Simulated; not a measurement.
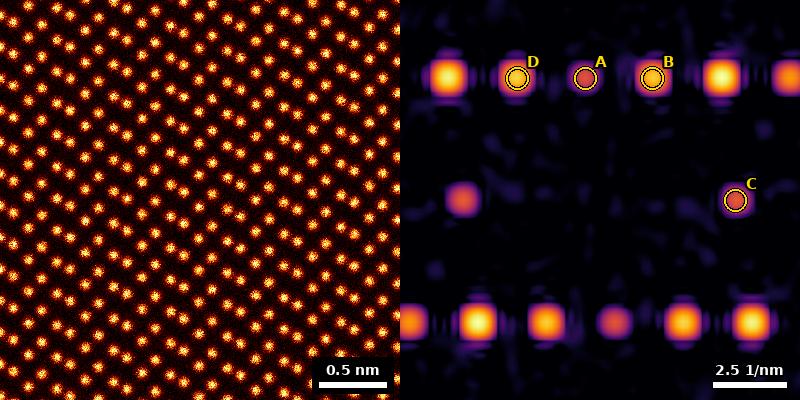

Dark-field STEM-like image of a crystal. The image is simulated as a sum over atoms of Z^1.6, blurred by a 0.61 Å probe (no channelling). The probe carries 15 % of its weight in a tail 2.5 times as wide. Shot noise was added.

The right panel is the modulus of the image's Fourier transform on a logarithmic scale.

Q: Which lattice spacings do the marked spots stand for, and what angle do A and B enclose?

A: 2.4 Å, B: 2.2 Å, C: 2.1 Å, D: 2.0 Å; A and B enclose about 31°.

The crystal is Bi (Cmce, No. 64) along [111]; the spots are (0 2 -2), (1 1 -2), (2 -2 0) and (-1 3 -2). Structure: the end point of a relaxation with the program, DFT r2SCAN, scalar-relativistic, plane waves, PAW; the starting structure was generated, so it need not be a known form of this composition.

Cost: the r2SCAN cell relaxation behind this (4 atoms in its input) took 59 s of wall time on 4 threads (processor not recorded). The program was a development build.
